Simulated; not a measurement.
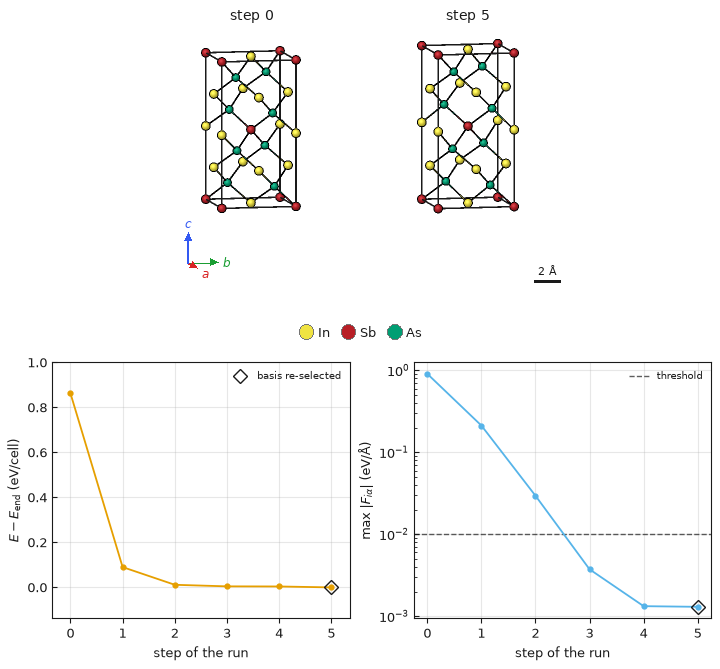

First and last geometry of a relaxation of a crystal of In3SbAs4 (built on the Li3SbS4-121 type type), with the history of the run. Style: ball-and-stick. Shown: the conventional cell (2 times the calculation's cell), slightly off an axis. Lengths and directions refer to the drawn axes.

Computed with DFT, PBEsol, plane waves, PAW. Settings: plane-wave cutoff 420 eV; k-point mesh 6 × 6 × 6; occupations fermi dirac; smearing width 0.03 eV; no spin polarisation; cell and atoms relaxed; force threshold 0.01 eV/Å; at most 120 steps.

Question: What do the curves and the structures tell?

Answer: It converged. Over 4 accepted moves (5 points after the start) the energy falls by 0.863 eV per cell of the calculation. Largest force component: 0.91 eV/Å at the start, 0.0013 eV/Å at the end. Pressure: 6.55 GPa at the start and 0.00 GPa at the end. The SCF was repeated once at an unchanged geometry on a basis and grid sized afresh for the cell, which shifted the energy by 4.1 meV per cell of the calculation at most. The largest moves relative to the cell, 0.18 Å, are those of As atoms. In and Sb stay in place. Cell: a = b 6.063 → 6.209 Å (+2.4 %), c 11.790 → 12.366 Å (+4.9 %). Volume +10.0 %. Among the contacts that change: As–Sb 2.532 → 2.782 Å, As–In 2.601 → 2.660 Å, As–In 2.675 → 2.642 Å. Among the angles between lasting bonds that change: As–In–As 113.0° → 105.9°, In–As–In 106.5° → 111.5°, In–As–Sb 110.9° → 107.2°. The space group stays I-42m (No. 121). The run took 120 s on 4 threads of Intel(R) Xeon(R) Processor @ 2.50GHz (Skylake/Cascade Lake), on a shared host, peak memory 0.98 GiB.

```
step  E − E(0), meV/atom  largest force component, eV/Å  pressure, GPa  volume, Å³/atom                      note
   0                0.00                         0.9071           6.55           27.093                          
   1              -96.62                         0.2121          -1.87           31.047                          
   2             -106.46                         0.0295          -0.43           30.063                          
   3             -107.33                         0.0037           0.07           29.750                          
   4             -107.39                         0.0013           0.00           29.794                          
   5             -107.91                         0.0013           0.00           29.794  same geometry, new basis
```
